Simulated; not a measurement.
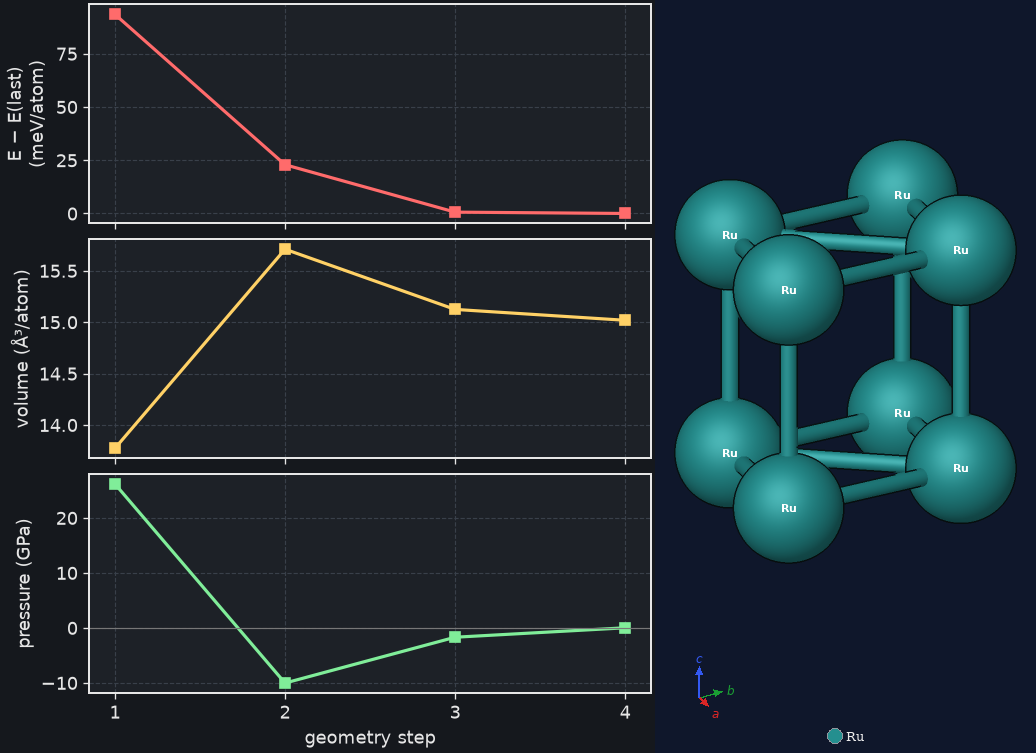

Beside the plot: the structure at the start.

History of a geometry optimisation. The run: Ru (P6/mmm, 1 atom in the cell), by the program, DFT PBE, scalar-relativistic, plane waves, PAW; cutoff 420 eV, 9×9×8 k-mesh, Gaussian smearing of 0.1 eV. Atoms and cell relax. A closing SCF on a freshly chosen basis isn't drawn.

The optimisation met its thresholds at geometry 4, counting the start as the first. The energy fell by about 93 meV/atom from the first step to the last. All forces vanish by symmetry, so only the cell moves. The volume grows from 13.8 to 15.0 Å³ per atom (+9 %), overshooting to 15.7 at step 2, as the pressure goes from 26 GPa to about 0 GPa.

Run time: the PBE cell relaxation behind this took 2.2 s of wall time on one thread (processor not recorded). The program was a development build.
